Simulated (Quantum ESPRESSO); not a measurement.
# NbW (Fm-3m) in Quantum ESPRESSO: equation of state, part 2 of 2

Quantum ESPRESSO 7.5.

### Step 7. Single point, PBE, 19.87 Å³/atom

pw.in reads:

```
&CONTROL
  calculation = 'scf'
  prefix = 'pwscf'
  outdir = './tmp'
  pseudo_dir = './pseudo'
  tprnfor = .true.
  tstress = .true.
  disk_io = 'nowf'
/
&SYSTEM
  ibrav = 0
  nat = 2
  ntyp = 2
  ecutwfc = 55
  ecutrho = 440
  nbnd = 21
  occupations = 'smearing'
  smearing = 'fd'
  degauss = 0.00367493
/
&ELECTRONS
  conv_thr = 4d-10
  electron_maxstep = 120
  mixing_beta = 0.5
/
ATOMIC_SPECIES
Nb    92.9064 Nb.pbe-spn-kjpaw_psl.0.3.0.UPF
W    183.8400 W_pbe_v1.2.uspp.F.UPF
CELL_PARAMETERS angstrom
   0.0000000000    2.7084623779    2.7084623779
   2.7084623779    0.0000000000    2.7084623779
   2.7084623779    2.7084623779    0.0000000000
ATOMIC_POSITIONS crystal
Nb     0.0000000000    0.0000000000    0.0000000000
W      0.5000000000    0.5000000000    0.5000000000
K_POINTS automatic
9 9 9 0 0 0
```

Potentials or basis: SSSP 1.3 efficiency PBE.

Launch:

```console
OMP_NUM_THREADS=1 pw.x -in pw.in > pw.out
```

pw.out:

```text
This program is part of the open-source Quantum ESPRESSO suite
     for quantum simulation of materials; please cite
         "P. Giannozzi et al., J. Phys.:Condens. Matter 21 395502 (2009);
         "P. Giannozzi et al., J. Phys.:Condens. Matter 29 465901 (2017);
         "P. Giannozzi et al., J. Chem. Phys. 152 154105 (2020);
     in publications or presentations arising from this work. More details at

     file Nb.pbe-spn-kjpaw_psl.0.3.0.UPF: wavefunction(s)  4S 4P renormalized
     Message from routine setup:
     using ibrav=0 with symmetry is DISCOURAGED, use correct ibrav instead

     G-vector sticks info
     --------------------
     sticks:   dense  smooth     PW     G-vecs:    dense   smooth      PW
     Sum        1585     793    241                41655    14649    2445

     Using Slab Decomposition

     bravais-lattice index     =            0
     lattice parameter (alat)  =       7.2383  a.u.
     unit-cell volume          =     268.1606 (a.u.)^3
     number of atoms/cell      =            2
     number of atomic types    =            2
     number of electrons       =        27.00
     number of Kohn-Sham states=           21
     kinetic-energy cutoff     =      55.0000  Ry
     charge density cutoff     =     440.0000  Ry
     scf convergence threshold =      4.0E-10
     mixing beta               =       0.5000
     number of iterations used =            8  plain     mixing
     Exchange-correlation= SLA  PW   PBE  PBE
                           (   1   4   3   4   0   0   0)

     celldm(1)=   7.238302  celldm(2)=   0.000000  celldm(3)=   0.000000
     celldm(4)=   0.000000  celldm(5)=   0.000000  celldm(6)=   0.000000

     crystal axes: (cart. coord. in units of alat)
               a(1) = (   0.000000   0.707107   0.707107 )
               a(2) = (   0.707107   0.000000   0.707107 )
               a(3) = (   0.707107   0.707107   0.000000 )

     reciprocal axes: (cart. coord. in units 2 pi/alat)
               b(1) = ( -0.707107  0.707107  0.707107 )
               b(2) = (  0.707107 -0.707107  0.707107 )
               b(3) = (  0.707107  0.707107 -0.707107 )

     PseudoPot. # 1 for Nb read from file:
     Nb.pbe-spn-kjpaw_psl.0.3.0.UPF
     Pseudo is Projector augmented-wave + core cor, Zval = 13.0
     Generated using "atomic" code by A. Dal Corso  v.5.0.99 svn rev. 10869
     Shape of augmentation charge: PSQ
     Using radial grid of 1227 points,  6 beta functions with:
                l(1) =   0
                l(2) =   0
                l(3) =   1
                l(4) =   1
                l(5) =   2
                l(6) =   2
     Q(r) pseudized with 0 coefficients

     PseudoPot. # 2 for W  read from file:
     W_pbe_v1.2.uspp.F.UPF
     Pseudo is Ultrasoft + core correction, Zval = 14.0
     Generated by new atomic code, or converted to UPF format
     Using radial grid of  923 points,  8 beta functions with:
                l(1) =   0
                l(2) =   0
                l(3) =   0
                l(4) =   1
                l(5) =   1
                l(6) =   2
                l(7) =   2
                l(8) =   3
     Q(r) pseudized with  6 coefficients,  rinner =    1.350   1.350   1.350
                                                       1.350   1.350   1.350
                                                       1.350

     atomic species   valence    mass     pseudopotential
     Nb               13.00    92.90640     Nb( 1.00)
     W                14.00   183.84000     W ( 1.00)

     48 Sym. Ops., with inversion, found

   Cartesian axes

     site n.     atom                  positions (alat units)
         1        Nb     tau(   1) = (   0.0000000   0.0000000   0.0000000  )
         2        W      tau(   2) = (   0.7071068   0.7071068   0.7071068  )

     number of k points=    35  Fermi-Dirac smearing, width (Ry)=  0.0037
                       cart. coord. in units 2pi/alat
        k(    1) = (   0.0000000   0.0000000   0.0000000), wk =   0.0027435
        k(    2) = (   0.0785674   0.0785674  -0.0785674), wk =   0.0219479
        k(    3) = (   0.1571348   0.1571348  -0.1571348), wk =   0.0219479
        k(    4) = (   0.2357023   0.2357023  -0.2357023), wk =   0.0219479
        k(    5) = (   0.3142697   0.3142697  -0.3142697), wk =   0.0219479
        k(    6) = (   0.1571348   0.0000000  -0.0000000), wk =   0.0164609
[... 27 lines left out ...]
        k(   34) = (  -0.0000000  -0.4714045   0.6285394), wk =   0.0658436
        k(   35) = (  -0.0785674  -0.3928371   0.7071068), wk =   0.0658436

     Dense  grid:    41655 G-vectors     FFT dimensions: (  50,  50,  50)

     Smooth grid:    14649 G-vectors     FFT dimensions: (  36,  36,  36)

     Initial potential from superposition of free atoms

     starting charge      26.8975, renormalised to      27.0000

     negative rho (up, down):  6.133E-02 0.000E+00
     Starting wfcs are   23 randomized atomic wfcs

     Self-consistent Calculation

     iteration #  1     ecut=    55.00 Ry     beta= 0.50
     Davidson diagonalization with overlap
     ethr =  1.00E-02,  avg # of iterations =  2.8

     negative rho (up, down):  6.336E-02 0.000E+00
[... 76 lines left out ...]
     iteration # 10     ecut=    55.00 Ry     beta= 0.50
     Davidson diagonalization with overlap
     ethr =  7.89E-11,  avg # of iterations =  2.0

     negative rho (up, down):  6.503E-02 0.000E+00

     End of self-consistent calculation

          k = 0.0000 0.0000 0.0000 (  1837 PWs)   bands (ev):

   -57.0879 -37.9842 -21.3199 -21.3199 -21.3199 -14.0233 -14.0233 -14.0233
     9.7833  13.3242  13.3242  13.7186  13.7186  13.7186  21.3857  21.3857
    21.3857  23.8819  23.8819  24.1774  27.9857

          k = 0.0786 0.0786-0.0786 (  1868 PWs)   bands (ev):
[... 199 lines left out ...]
   -57.0856 -37.9786 -21.3722 -21.3686 -21.3195 -14.1131 -14.0614 -14.0499
    13.4445  13.5799  14.1939  14.5321  16.1233  17.3389  17.8581  18.5655
    19.5520  20.0324  20.2558  21.1294  25.2237

     the Fermi energy is    16.6275 ev

!    total energy              =    -493.23540928 Ry
     estimated scf accuracy    <          1.4E-10 Ry
     smearing contrib. (-TS)   =      -0.00077067 Ry
     internal energy E=F+TS    =    -493.23463861 Ry

     The total energy is F=E-TS. E is the sum of the following terms:
     one-electron contribution =     -51.26308464 Ry
     hartree contribution      =      38.76046047 Ry
     xc contribution           =     -70.01255722 Ry
     ewald contribution        =    -202.23089654 Ry
     one-center paw contrib.   =    -208.48856068 Ry

     convergence has been achieved in  10 iterations

     negative rho (up, down):  6.503E-02 0.000E+00

     Forces acting on atoms (cartesian axes, Ry/au):

     atom    1 type  1   force =     0.00000000    0.00000000   -0.00000000
     atom    2 type  2   force =     0.00000000    0.00000000   -0.00000000

     Total force =     0.000000     Total SCF correction =     0.000000

     Computing stress (Cartesian axis) and pressure

     negative rho (up, down):  6.503E-02 0.000E+00
          total   stress  (Ry/bohr**3)                   (kbar)     P=      -52.18
  -0.00035472  -0.00000000  -0.00000000          -52.18       -0.00       -0.00
  -0.00000000  -0.00035472  -0.00000000           -0.00      -52.18       -0.00
  -0.00000000  -0.00000000  -0.00035472           -0.00       -0.00      -52.18

=------------------------------------------------------------------------------=
   JOB DONE.
=------------------------------------------------------------------------------=
```

It took 43 s on 1 thread of Arm Neoverse V1, shared host; peak memory 0.34 GiB.

What came out:

- Free energy: -6710.8096 eV
- Pressure: -5.2 GPa
- Band gap on the k mesh: none (metal or under the smearing width)

### Step 8. Single point, PBE, 20.25 Å³/atom

pw.in, as its differences from that of step 7:

```diff
@@ -29,5 +29,5 @@
 CELL_PARAMETERS angstrom
-   0.0000000000    2.7084623779    2.7084623779
-   2.7084623779    0.0000000000    2.7084623779
-   2.7084623779    2.7084623779    0.0000000000
+   0.0000000000    2.7257141957    2.7257141957
+   2.7257141957    0.0000000000    2.7257141957
+   2.7257141957    2.7257141957    0.0000000000
 ATOMIC_POSITIONS crystal
```

Launch:

```console
OMP_NUM_THREADS=1 pw.x -in pw.in > pw.out
```

Run time: 44 s. Hardware: 1 thread of Arm Neoverse V1, shared host; peak memory 0.34 GiB.

The run converged. Its results:

```
Free energy            : -6710.7788 eV
Pressure               : -7.9 GPa
Band gap on the k mesh : none (metal or under the smearing width)
```

### Step 9. Equation of state, PBE

Potentials or basis: SSSP 1.3 efficiency PBE.

No new run: the results of the series are fitted here.

What came out:

```
Equilibrium volume                      : 19.25 Å³/atom
Bulk modulus                            : 171 GPa
Pressure derivative of the bulk modulus : 4.1
```

Energy against volume, from the lowest point:
```csv
volume (Å³/atom),energy (meV/atom)
17.958,51.47
18.340,24.32
18.722,7.48
19.104,0.00
19.487,0.92
19.869,9.45
20.251,24.85
```

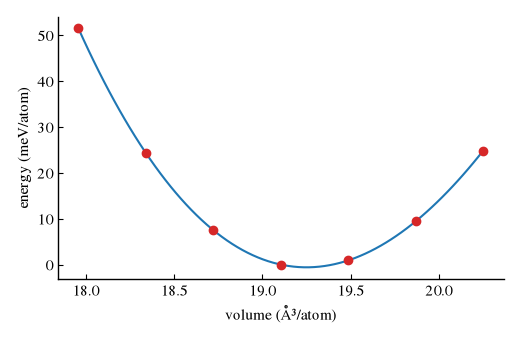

Energy against volume with the fitted curve.

Spin-orbit coupling is left out, which matters for the levels of W. PBE usually gives volumes a little too large and moduli too small.
